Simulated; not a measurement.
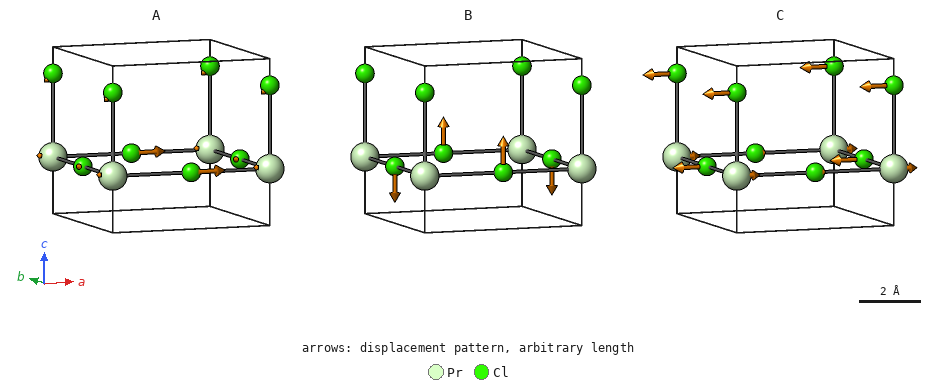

Modes of crystalline PrCl3 (a generated structure), space group Pm-3m (No. 221), at the zone centre (one member of each degenerate set). Displacements are drawn as orange arrows; their common scale and sign are arbitrary. The picture is a ball-and-stick view of the cell of the calculation, seen slightly off an axis.

The calculation used DFT PBE, scalar-relativistic, plane waves, PAW; 4f electrons in the core of a trivalent norm-conserving potential.

Frequencies are those without the non-analytic (LO–TO) term.

> Which are infrared-active and which Raman-active?

A is T₁u, infrared-active by symmetry (210 cm⁻¹). B is T₂u, silent by symmetry (neither infrared- nor Raman-active) (39 cm⁻¹). C is T₁u, infrared-active by symmetry (54 cm⁻¹). The crystal has a centre of inversion, so no mode is both.

Run time: the PBE phonon run behind this took 8.6 min (wall time) on one thread of Intel Xeon at 2.5 GHz (Skylake/Cascade Lake), with a peak memory of 1.4 GiB. The host was shared with other jobs. The program was a development build.
